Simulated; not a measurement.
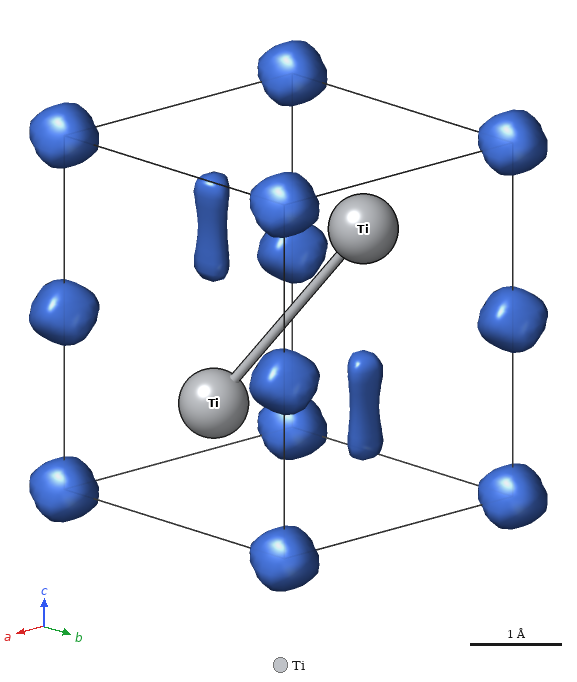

*Ti. Isosurface of the ELF at 0.65 (blue), seen at an oblique angle. Only the valence region is drawn (cores and ρ < 0.01 e/Å³ removed). Sticks mark near contacts.*

Space group P6₃/mmc (the symbol depends on the tolerance); set up as Ti, beta-Sn type; a generated structure, not necessarily the stable one.

The calculation used DFT, LDA (PW92), plane waves (420 eV) with PAW, fully relativistic with spin-orbit coupling.

Core electrons are frozen (PAW), and the valence fields are smoothed inside the atomic spheres.

The calculation's input:

```
crystal:
  lattice:
    - [-1.9276154318, 1.5815069257, 1.4104757282]
    - [1.5815069257, -1.9276154318, 1.4104757282]
    - [3.5077969532, 3.5077969532, -2.044374091]
  atoms:
    - { symbol: Ti, position: [0.9585079447, 0.0414920553, 1.0] }
    - { symbol: Ti, position: [0.7914920553, 0.2085079447, 0.5] }
hamiltonian:
  xc: lda
  pseudopotentials:
    kind: paw_fr
    paw:
      Ti: "pseudopotentials/Ti.paw"
basis:
  ecutwfc: 420
  fft_grid_basis: typed
kpoints:
  mp_grid: { grid: [14, 14, 7], shift: [0, 0, 0] }
magnetization:
  noncollinear: true
  spin_orbit: true
scf:
  occupations: { method: fermi_dirac, width: 0.1 }
output:
  write_density: true
  write_potential: true
  elf: true
  volumetric_format: npy
```

Below, planes, directions and counts refer to the conventional cell (a = 2.86 Å, b = 2.86 Å, c = 4.54 Å, α = 90.00°, β = 90.01°, γ = 119.98°).

### Describe the localisation domains.

The surface consists of four pockets between the atoms, centred on no nucleus (multi-centre or interstitial), counted in one cell of 2 atoms. Any copies at cell faces, edges or corners count once. There are no localised bonds or lone pairs at this value. Profiles from the grid: Ti–Ti (2.81 Å): the ELF is about 0.20 at the midpoint (no localised pair shows between them). Ti–Ti (2.86 Å): the ELF is about 0.25 at the midpoint; no localised pair shows between them.

### Does the calculation make it a metal, or give it a gap?

It is gapless in this calculation (a metal or semimetal).

The run behind this (2 atoms in its input) took 42 s on 2 threads (processor not recorded). The program was a development build.
